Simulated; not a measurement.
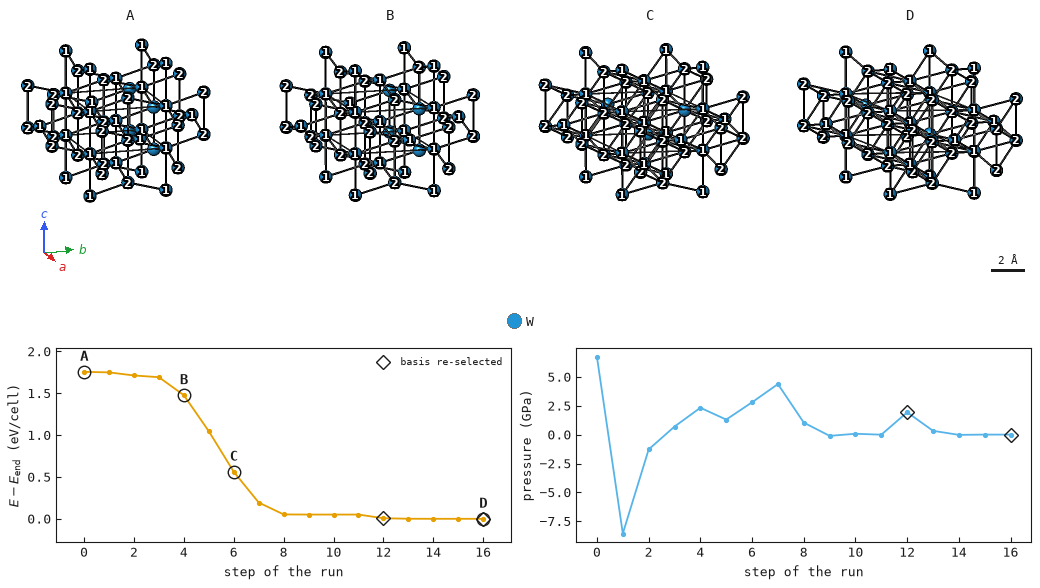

Frames of a relaxation of solid W (a generated structure, set up in I4_1/amd), marked on the history of the run. The picture is a ball-and-stick view of the conventional cell (2 times the calculation's cell), seen slightly off an axis. Lengths and directions refer to the drawn axes.

Phase: beta-Sn type.

Computed with DFT, PBEsol, plane waves (420 eV) with PAW, scalar-relativistic.

Input file:
```yaml
crystal:
  lattice:
    - [-2.4791836024, 2.4791836024, 1.3536342469]
    - [2.4791836024, -2.4791836024, 1.3536342469]
    - [2.4791836024, 2.4791836024, -1.3536342469]
  atoms:
    - { symbol: W, position: [0.0, 0.0, 0.0] }
    - { symbol: W, position: [0.75, 0.25, 0.5] }
hamiltonian:
  xc: pbesol
  pseudopotentials:
    kind: paw
    paw:
      W: "pseudopotentials/W.paw"
basis:
  ecutwfc: 420
  fft_grid_basis: typed
kpoints:
  mp_grid: { grid: [13, 13, 9], shift: [0, 0, 0] }
magnetization:
  spin_polarized: false
scf:
  occupations: { method: fermi_dirac, width: 0.1 }
relax:
  max_steps: 60
  f_tol: 0.01
  cell: {}
```

**Describe the path.**

The atoms keep their places relative to the cell (all moves are under 0.005 Å). The drawn cell changes as follows: a = b 4.958 → 5.229 Å (+5.5 %), c 2.707 → 2.668 Å (−1.5 %), γ 90.0° → 61.4°; the volume changes by −3.8 %. Some distances before and after: W1–W1 3.758 → 2.984 Å, W1–W2 2.570 → 2.698 Å, W1–W2 (another image) 3.205 → 3.293 Å, W1–W1 (another image) 2.707 → 2.668 Å. New near contacts form: W1–W1 (3.76 → 2.98 Å), W2–W2 (3.76 → 2.98 Å). Among the angles between lasting bonds that change: W2–W1–W2 94.0° → 67.1°, W2–W1–W2 94.0° → 120.7°. The space group (tolerance 0.01 Å) goes from I4_1/amd (No. 141) to Fddd (No. 70). Over 14 accepted moves (16 points after the start) the energy falls by 1.756 eV per cell of the calculation. The largest force component goes from 0.00036 to under 0.0001 eV/Å. The pressure goes from 6.72 to 0.01 GPa. The SCF was repeated twice at an unchanged geometry on a basis and grid sized afresh for the cell, which shifted the energy by 43.8 meV per cell of the calculation at most. The program noted that a PAW file was made for another functional than the run's. The run took roughly 3 core-minutes on a shared host. Energy changes below include the shifts from bases selected anew. From step 0 to 4: volume +0.9 %, energy −0.280 eV per cell of the calculation. From step 4 to 6: volume −3.2 %, energy −0.915 eV per cell of the calculation. From step 6 to 16: volume −1.4 %, energy −0.562 eV per cell of the calculation.

```tsv
step	E − E(0), meV/atom	largest force component, eV/Å	pressure, GPa	volume, Å³/atom	note
0	0.00	0.0004	6.72	16.640	
1	-3.22	0.0050	-8.56	17.720	
2	-21.65	0.0048	-1.28	17.153	
3	-31.97	0.0093	0.70	17.007	
4	-139.80	0.0115	2.33	16.789	
5	-354.94	0.0075	1.31	16.619	
6	-597.27	0.0057	2.81	16.247	
7	-780.86	0.0011	4.39	15.915	
8	-851.94	0.0018	1.05	15.894	
9	-852.75	0.0002	-0.10	15.934	
10	-852.76	0.0022	0.08	15.924	
11	-852.76	0.0006	0.00	15.929	
12	-874.65	0.0007	1.94	15.929	same geometry, new basis
13	-877.77	0.0084	0.33	15.998	
14	-878.13	0.0008	-0.02	16.013	
15	-878.14	0.0001	0.01	16.011	
16	-878.17	0.0001	0.01	16.011	same geometry, new basis
```
